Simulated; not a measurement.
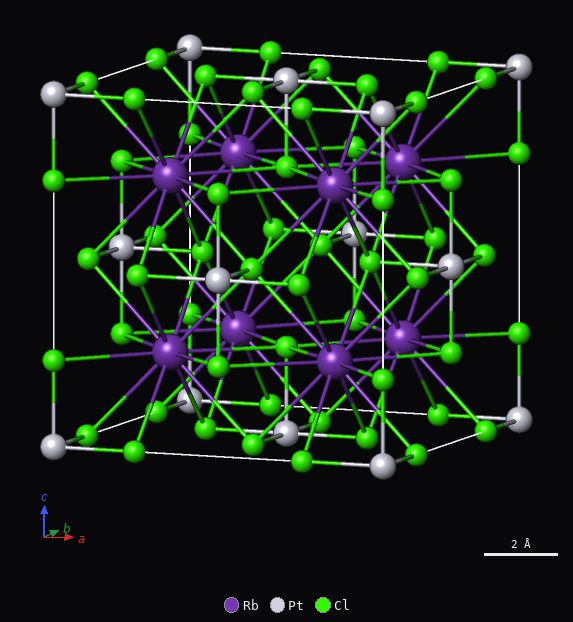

The structure as given in the input (ball-and-stick view of the cell 4 times as large as that of the calculation, set on its symmetry axes, seen slightly off an axis).

**Rb2PtCl6: single-point calculation (part 1 of 2)**

The run: single-point calculation of Rb2PtCl6 (Fm-3m, 9 atoms in the cell). Method and program: DFT PBE+U+J, scalar-relativistic, plane waves, PAW, U = 8 eV, J = 0.5 eV on Pt atom 3 d, spin-polarised.

The structure was built on a prototype by a generator; it need not be a known phase. It belongs to a series of runs on one base structure; here: random orbitals: random, high filling. Figures and captions count atoms from 1; the log counts them from 0 in places.

## What the program printed
```
Warning: crystal.symmetry: narrowed to the stabiliser of the occupation matrices — unitary ops 48 → 2; lowered by the specified shell (site 2, l: d); largest admitted image defect 4.4e-16, smallest excluded 3.0e-1 — at a splitting's scale: the group the occupation matrices' own texture admits
Rb: projections on atomic orbitals take those of the free atom [Ar 3d10] 4s2 4p6 5s1, of charge +0.00 (hamiltonian.pseudopotentials.projection_atoms); the dataset's partial waves leave at most 2.5e-6 of an orbital's norm unspanned inside its sphere
Pt: projections on atomic orbitals take those of the free atom [Kr 4d10 4f14] 5s2 5p6 5d9 6s1, of charge +0.00 (hamiltonian.pseudopotentials.projection_atoms); the dataset's partial waves leave at most 9.1e-5 of an orbital's norm unspanned inside its sphere
Cl: projections on atomic orbitals take those of the free atom [Ne] 3s2 3p5, of charge +0.00 (hamiltonian.pseudopotentials.projection_atoms); the dataset's partial waves leave at most 2.1e-7 of an orbital's norm unspanned inside its sphere
Engine: dft, aarch64-unknown-linux-gnu
Pseudopotentials: kind: paw
Pseudopotential: Rb, paw, valence charge 9, recommended cutoff 420 eV (normal), Rb.paw
Pseudopotential: Pt, paw, valence charge 18, recommended cutoff 420 eV (normal), Pt.paw
Pseudopotential: Cl, paw, valence charge 7, recommended cutoff 420 eV (normal), Cl.paw
Functional definition: PBE
  parameter kappa = 0.804
  parameter beta = 0.06672455060314922
  exchange = pbe_x(kappa = kappa, mu = beta*pi^2/3)
  correlation = pbe_c(beta = beta)
Crystal: 9 atoms, lattice volume = 241.401 Å³
Basis set: ecut = 420 eV, 4693 PW (Γ), exchange–correlation on 96×96×96 points (8 copies of the dense FFT grid, shifted against one another)
Bands: 50, of which v1, the nominal top of the filled ones, is band 39 counted from 1 (38 counted from 0)
Symmetry: 2 space group operations
k-points: 36 of 64
Non-local potential: Rb, projectors of the file, l = 0: 3, l = 1: 2, l = 2: 2
Non-local potential: Pt, projectors of the file, l = 0: 3, l = 1: 2, l = 2: 2, l = 3: 1
Non-local potential: Cl, projectors of the file, l = 0: 2, l = 1: 2, l = 2: 2
PAW form: soft (Blöchl's): semilocal exchange-correlation on the pseudo side does not see the compensation charge
PAW one-centre angular grid: Rb, 110 points (default); XC on 64 Gauss nodes
PAW one-centre angular grid: Pt, 590 points (default); XC on 64 Gauss nodes
PAW one-centre angular grid: Cl, 110 points (default); XC on 64 Gauss nodes
Initial density: superposition of atomic densities (chi_scale 0.1, normalization cell, long waves kept (reshape's long-wave potential 0.00 eV rms))
Starting moments: Σ|m| = 4 μB on 1 of 9 sites
Initial wavefunctions: pseudopotential atomic-orbital guess
Functional: x = pbe(κ = 0.804, μ = 0.2195149727645171), c = pbe(β = 0.06672455060314922)
SCF iter   1: F=—  HF=-25543.457933 eV  |F-HF|=—  |Δ(HF+E_count)|=         —  Δρ=4.66e-2 (↑4.66e-2 ↓4.07e-2)  dr2=3.14e1  dr2_m=1.46e0  M=4.000 μB ∫|m|=4.007 μB  β_m=0.30  ethr=3.10e-3  ⟨swp⟩=10.4  Hψ=17132  notcnv=0
preconditioner: auto → Resta (q_TF=auto, 2.260 Å⁻¹)  ε∞=3.5  [insulator: Δε(μ)=2.055 eV  Ē_g=12.276 eV  σ=0.050 eV  W_gap=1.00  n_scr=58 (ndim 8)  ℏωp=19.4 eV  f_vac=0.003  D(μ)=0.00/eV (n_scr^D=0)  ε∞_Penn≈3.5]
spin=Collinear: Resta preconditioning applied to the charge; magnetization (m = ρ↑ − ρ↓) channel mixes plain (no charge-response kernel on spin).
SCF iter   2: F=—  HF=-25536.830532 eV  |F-HF|=—  |Δ(HF+E_count)|=    6.63e0  Δρ=2.82e-2 (↑2.70e-2 ↓2.82e-2)  dr2=9.70e0  dr2_m=7.58e-1  M=4.000 μB ∫|m|=4.002 μB  β_m=0.30  ethr=3.10e-3  ⟨swp⟩=3.5  Hψ=7675  notcnv=0  defer=445
SCF iter   3: F=—  HF=-25535.394779 eV  |F-HF|=—  |Δ(HF+E_count)|=    1.44e0  Δρ=6.26e-2 (↑2.42e-2 ↓6.26e-2)  dr2=1.43e1  dr2_m=3.18e0  M=0.796 μB ∫|m|=1.604 μB  β_m=0.30  ethr=3.10e-3  ⟨swp⟩=3.5  Hψ=7727  notcnv=0  defer=433
SCF iter   4: F=—  HF=-25540.075120 eV  |F-HF|=—  |Δ(HF+E_count)|=    4.68e0  Δρ=3.90e-2 (↑2.73e-2 ↓3.90e-2)  dr2=2.37e1  dr2_m=3.02e-1  M=4.000 μB ∫|m|=4.014 μB  β_m=1.00  ethr=3.10e-3  ⟨swp⟩=4.0  Hψ=8971  notcnv=0  defer=239
SCF iter   5: F=—  HF=-25534.574798 eV  |F-HF|=—  |Δ(HF+E_count)|=    5.50e0  Δρ=1.87e-2 (↑1.87e-2 ↓1.46e-2)  dr2=4.83e0  dr2_m=2.78e-2  M=4.000 μB ∫|m|=4.010 μB  β_m=0.30  ethr=3.10e-3  ⟨swp⟩=3.9  Hψ=8621  notcnv=0  defer=414
SCF iter   6: F=—  HF=-25533.744561 eV  |F-HF|=—  |Δ(HF+E_count)|=   8.30e-1  Δρ=1.15e-2 (↑1.15e-2 ↓6.02e-3)  dr2=4.18e-1  dr2_m=1.07e-1  M=3.933 μB ∫|m|=3.939 μB  β_m=0.30  ethr=3.10e-3  ⟨swp⟩=2.9  Hψ=6463  notcnv=0  defer=415
SCF iter   7: F=—  HF=-25533.750533 eV  |F-HF|=—  |Δ(HF+E_count)|=   5.97e-3  Δρ=8.37e-3 (↑8.37e-3 ↓5.72e-3)  dr2=7.26e-2  dr2_m=9.98e-2  M=3.789 μB ∫|m|=3.799 μB  β_m=0.30  ethr=5.36e-4  ⟨swp⟩=3.8  Hψ=4729  notcnv=0  defer=322
SCF iter   8: F=—  HF=-25533.819526 eV  |F-HF|=—  |Δ(HF+E_count)|=   6.90e-2  Δρ=1.56e-2 (↑6.95e-3 ↓1.56e-2)  dr2=5.24e-1  dr2_m=2.58e-1  M=3.063 μB ∫|m|=3.106 μB  β_m=0.30  ethr=9.31e-5  ⟨swp⟩=3.3  Hψ=6181  notcnv=0  defer=323
SCF iter   9: F=—  HF=-25533.841615 eV  |F-HF|=—  |Δ(HF+E_count)|=   2.21e-2  Δρ=1.01e-2 (↑4.11e-3 ↓1.01e-2)  dr2=2.51e-1  dr2_m=1.01e-1  M=3.133 μB ∫|m|=3.172 μB  β_m=1.00  ethr=9.31e-5  ⟨swp⟩=3.2  Hψ=5858  notcnv=0  defer=263
SCF iter  10: F=—  HF=-25533.869942 eV  |F-HF|=—  |Δ(HF+E_count)|=   2.83e-2  Δρ=7.18e-3 (↑3.92e-3 ↓7.18e-3)  dr2=4.38e-1  dr2_m=1.53e-2  M=2.776 μB ∫|m|=2.862 μB  β_m=0.30  ethr=9.31e-5  ⟨swp⟩=2.7  Hψ=6215  notcnv=0  defer=262
SCF iter  11: F=—  HF=-25534.090798 eV  |F-HF|=—  |Δ(HF+E_count)|=   2.21e-1  Δρ=2.02e-2 (↑7.35e-3 ↓2.02e-2)  dr2=1.97e0  dr2_m=2.47e-1  M=3.998 μB ∫|m|=4.008 μB  β_m=1.00  ethr=9.31e-5  ⟨swp⟩=3.7  Hψ=8219  notcnv=0  defer=261
SCF iter  12: F=—  HF=-25533.843346 eV  |F-HF|=—  |Δ(HF+E_count)|=   2.47e-1  Δρ=6.35e-3 (↑6.35e-3 ↓2.89e-3)  dr2=2.70e-1  dr2_m=1.30e-2  M=3.910 μB ∫|m|=3.923 μB  β_m=0.30  ethr=9.31e-5  ⟨swp⟩=3.6  Hψ=8056  notcnv=0  defer=377
SCF iter  13: F=—  HF=-25533.826323 eV  |F-HF|=—  |Δ(HF+E_count)|=   1.70e-2  Δρ=4.87e-3 (↑4.87e-3 ↓2.20e-3)  dr2=5.24e-2  dr2_m=2.24e-2  M=3.789 μB ∫|m|=3.806 μB  β_m=0.30  ethr=9.31e-5  ⟨swp⟩=1.5  Hψ=3848  notcnv=0  defer=378
Mixer restart at iter 13: flushing history
spin-set hold released at iteration 13 (site moments contracting): the magnetisation degrees of freedom join the quasi-Newton model from the next iteration; the mixer history was flushed
SCF iter  14: F=—  HF=-25535.522398 eV  |F-HF|=—  |Δ(HF+E_count)|=         —  Δρ=3.49e-2 (↑1.39e-2 ↓3.49e-2)  dr2=4.29e0  dr2_m=1.02e0  M=1.605 μB ∫|m|=1.887 μB  β_m=0.30  ethr=6.72e-5  ⟨swp⟩=2.0  Hψ=4137  notcnv=0  defer=378
SCF iter  15: F=—  HF=-25537.261143 eV  |F-HF|=—  |Δ(HF+E_count)|=    1.74e0  Δρ=2.96e-2 (↑1.55e-2 ↓2.96e-2)  dr2=1.97e0  dr2_m=8.94e-1  M=0.932 μB ∫|m|=1.560 μB  β_m=0.61  ethr=6.72e-5  ⟨swp⟩=3.8  Hψ=9249  notcnv=0  defer=250
SCF iter  16: F=—  HF=-25541.594839 eV  |F-HF|=—  |Δ(HF+E_count)|=    4.33e0  Δρ=1.01e-2 (↑1.01e-2 ↓8.23e-3)  dr2=7.22e-1  dr2_m=4.60e-2  M=0.000 μB ∫|m|=1.164 μB  β_m=0.71  ethr=6.72e-5  ⟨swp⟩=5.3  Hψ=11181  notcnv=0  defer=301
SCF iter  17: F=—  HF=-25541.724120 eV  |F-HF|=—  |Δ(HF+E_count)|=   1.29e-1  Δρ=9.49e-3 (↑2.55e-3 ↓9.49e-3)  dr2=3.95e-1  dr2_m=5.49e-2  M=0.000 μB ∫|m|=0.929 μB  β_m=0.77  ethr=6.72e-5  ⟨swp⟩=3.5  Hψ=9436  notcnv=0  defer=330
SCF iter  18: F=—  HF=-25541.829113 eV  |F-HF|=—  |Δ(HF+E_count)|=   1.05e-1  Δρ=3.38e-3 (↑3.38e-3 ↓2.91e-3)  dr2=7.42e-2  dr2_m=1.01e-2  M=0.000 μB ∫|m|=0.771 μB  β_m=0.88  ethr=6.72e-5  ⟨swp⟩=3.0  Hψ=8181  notcnv=0  defer=319
SCF iter  19: F=—  HF=-25541.876711 eV  |F-HF|=—  |Δ(HF+E_count)|=   4.76e-2  Δρ=2.28e-3 (↑2.15e-3 ↓2.28e-3)  dr2=2.24e-2  dr2_m=6.14e-3  M=0.000 μB ∫|m|=0.597 μB  β_m=0.94  ethr=6.72e-5  ⟨swp⟩=2.0  Hψ=4659  notcnv=0  defer=321
SCF iter  20: F=—  HF=-25541.916699 eV  |F-HF|=—  |Δ(HF+E_count)|=   4.00e-2  Δρ=1.55e-3 (↑1.55e-3 ↓1.47e-3)  dr2=1.77e-2  dr2_m=2.61e-3  M=0.000 μB ∫|m|=0.384 μB  β_m=0.97  ethr=2.88e-5  ⟨swp⟩=2.0  Hψ=5959  notcnv=0  defer=321
SCF iter  21: F=—  HF=-25541.931053 eV  |F-HF|=—  |Δ(HF+E_count)|=   1.44e-2  Δρ=7.22e-4 (↑7.22e-4 ↓5.51e-4)  dr2=1.82e-3  dr2_m=6.16e-4  M=0.000 μB ∫|m|=0.213 μB  β_m=0.99  ethr=2.28e-5  ⟨swp⟩=2.5  Hψ=5860  notcnv=0  defer=330
SCF iter  22: F=—  HF=-25541.935344 eV  |F-HF|=—  |Δ(HF+E_count)|=   4.29e-3  Δρ=3.95e-4 (↑2.19e-4 ↓3.95e-4)  dr2=1.94e-4  dr2_m=1.86e-4  M=0.000 μB ∫|m|=0.081 μB  β_m=0.99  ethr=2.33e-6  ⟨swp⟩=2.0  Hψ=6354  notcnv=0  defer=330
SCF iter  23: F=—  HF=-25541.936199 eV  |F-HF|=—  |Δ(HF+E_count)|=   8.55e-4  Δρ=1.14e-4 (↑1.14e-4 ↓1.14e-4)  dr2=2.06e-5  dr2_m=2.33e-5  M=0.000 μB ∫|m|=0.039 μB  β_m=1.00  ethr=2.49e-7  ⟨swp⟩=2.0  Hψ=6239  notcnv=0  defer=330
SCF iter  24: F=—  HF=-25541.936179 eV  |F-HF|=—  |Δ(HF+E_count)|=   2.07e-5  Δρ=4.52e-5 (↑4.52e-5 ↓2.98e-5)  dr2=5.96e-6  dr2_m=1.93e-6  M=0.000 μB ∫|m|=0.010 μB  β_m=1.00  ethr=2.64e-8  ⟨swp⟩=2.8  Hψ=6203  notcnv=0  defer=330
SCF iter  25: F=—  HF=-25541.936192 eV  |F-HF|=—  |Δ(HF+E_count)|=   1.35e-5  Δρ=1.54e-5 (↑1.54e-5 ↓8.56e-6)  dr2=8.53e-7  dr2_m=1.79e-7  M=0.000 μB ∫|m|=0.002 μB  β_m=1.00  ethr=7.64e-9  ⟨swp⟩=2.0  Hψ=6416  notcnv=0  defer=330
SCF iter  26: F=—  HF=-25541.936193 eV  |F-HF|=—  |Δ(HF+E_count)|=   7.82e-7  Δρ=5.97e-6 (↑5.97e-6 ↓5.31e-6)  dr2=1.18e-7  dr2_m=5.33e-8  M=0.000 μB ∫|m|=0.001 μB  β_m=1.00  ethr=1.09e-9  ⟨swp⟩=2.3  Hψ=6012  notcnv=0  defer=330
iter 27 did not close the SCF: its close was put off for a magnetic moment that had not settled (scf_convergence_deferred on its scf_iter line)
SCF iter  27: F=-25541.936193 eV  HF=-25541.936193 eV  |F-HF|=1.12e-8  |Δ(HF+E_count)|=   3.05e-7  Δρ=3.39e-6 (↑3.39e-6 ↓2.41e-6)  dr2=3.08e-8  dr2_m=1.34e-8  M=0.000 μB ∫|m|=0.001 μB  β_m=1.00  ethr=1.28e-10  ⟨swp⟩=21.0  Hψ=30271  notcnv=0
iter 28 did not close the SCF: its close was put off for a magnetic moment that had not settled (scf_convergence_deferred on its scf_iter line)
SCF iter  28: F=-25541.936193 eV  HF=-25541.936193 eV  |F-HF|=3.06e-9  |Δ(HF+E_count)|=   8.16e-8  Δρ=1.47e-6 (↑1.47e-6 ↓1.41e-6)  dr2=1.27e-8  dr2_m=2.88e-9  M=0.000 μB ∫|m|=0.000 μB  β_m=1.00  ethr=3.95e-11  ⟨swp⟩=6.0  Hψ=20777  notcnv=0
iter 29 did not close the SCF: its close was put off for a magnetic moment that had not settled (scf_convergence_deferred on its scf_iter line)
SCF iter  29: F=-25541.936193 eV  HF=-25541.936193 eV  |F-HF|=1.82e-11  |Δ(HF+E_count)|=   1.52e-8  Δρ=8.26e-7 (↑8.26e-7 ↓7.21e-7)  dr2=2.85e-9  dr2_m=9.12e-10  M=0.000 μB ∫|m|=0.000 μB  β_m=1.00  ethr=1.63e-11  ⟨swp⟩=5.3  Hψ=19824  notcnv=0
iter 30 did not close the SCF: its close was put off for a magnetic moment that had not settled (scf_convergence_deferred on its scf_iter line)
SCF iter  30: F=-25541.936193 eV  HF=-25541.936193 eV  |F-HF|=1.24e-10  |Δ(HF+E_count)|=   5.32e-9  Δρ=4.40e-7 (↑4.40e-7 ↓3.66e-7)  dr2=8.38e-10  dr2_m=2.05e-10  M=0.000 μB ∫|m|=0.000 μB  β_m=1.00  ethr=3.65e-12  ⟨swp⟩=5.0  Hψ=18664  notcnv=0
SCF iter  31: F=-25541.936193 eV  HF=-25541.936193 eV  |F-HF|=1.46e-11  |Δ(HF+E_count)|=   1.36e-9  Δρ=1.05e-7 (↑9.20e-8 ↓1.05e-7)  dr2=2.77e-11  dr2_m=1.43e-11  M=0.000 μB ∫|m|=0.000 μB  ethr=1.07e-12  ⟨swp⟩=4.5  Hψ=17461  notcnv=0
WARN: the starting moments were not kept: the SCF closed with an absolute magnetisation of 1.6e-5 μB, where they sum to 4 μB in size (1 site). That is at most 0.1 of that sum. Measured as dr2_m measures the in/out step, that magnetisation stands 6.8e-11 eV from none, at or under the dr2_threshold of 1.0e-7 eV: it is no larger than a step whose dr2_m would equal this threshold. The system may hold no moment; this SCF shows only that its start led to no more than that. To try another start: raise the starting moments (crystal.atoms[].spin, magnetization.per_species, magnetization.initial_magnetization, or on a non-collinear deck that types none of these the spinor_matrix: blocks that start its atoms; where the total moment is fixed, keep their sum and leave initial_magnetization as it is; typed ones take the place of any that the run laid by itself, positive ones on a crystal's lanthanoids without a Hubbard term where scf.initial_density.shell_occupations: [] is typed) or, if the notice of its spin-set hold's release reads "site moments contracting" or "site moments show no strong build", lengthen the hold (scf.mixing.spin_hold: { on: { confirm: 4 } }). Each may lead to a state that holds a moment. A second SCF, from the converged charge density, with the starting moments and any scf.initial_density.shell_occupations laid on it anew, would have followed, and was not run: the deck does not ask for one (magnetization.retry_lost_moments is false, the default). To let it run, set magnetization.retry_lost_moments: true and run the deck again, where that key's refused combinations let it; where memory then withholds it, that run's warning says so.
SCF 1 converged in 31 iterations: F = -25541.936193 eV  dr2 = 2.77e-11
  greatest PAW one-centre occupation: 1.000 electrons in one spin orbital (limit 2), on the Pt atom at site 2 (counted from 0), in its partial waves of l = 0
```

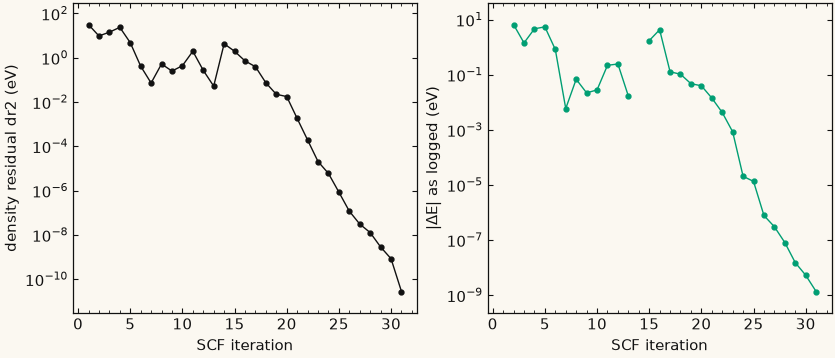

Convergence of the self-consistent field: density residual dr2 and size of the energy change against the SCF iteration. The residual falls unevenly and jumps up by a factor of two or more 3 times on the way down.

```
SCF converged after 31 iterations
Magnetization: 0.0000 μB (39.0000 up, 39.0000 down)
Absolute magnetization: 0.0000 μB (∫|ρ↑−ρ↓|, with the PAW one-centre terms)
Spin contamination: 0.0000 ħ² per cell (⟨S²⟩ above its minimum at these occupations)
Per-site moments (μB) at R_I (Å): [(3.854523667902377e-9, 1.44163468665571), (3.854523672450676e-9, 1.44163468665571), (3.56508605696861e-6, 0.9989019844650001), (-3.522715234265888e-7, 0.9989019844650001), (-3.522715233952829e-7, 0.9989019844650003), (5.599209174631415e-7, 0.9989019844650001), (5.599209174493446e-7, 0.9989019844650003), (-1.853256877278724e-6, 0.9989019844650001), (-1.8532568772380034e-6, 0.9989019844650003)]
Free energy (F): -25541.936193 eV
Harris-Foulkes:  -25541.936193 eV  (|F-HF|=1.46e-11)
Internal energy: -25541.936193 eV  (E = F + TS)
E sigma→0 (E₀):  -25541.936193 eV
Fermi energy:    3.671202 eV
```

The run behind this (9 atoms in its input) took 52 s of wall time on 4 threads of Arm Neoverse V1, with a peak memory of 1.2 GiB. Command: `dft run input.yaml --threads 4 --pin off --max-ram 6144MiB --backend cpu --events-out ev --progress --plain --runs-dir out`. The host was shared with other jobs. The program was a development build.
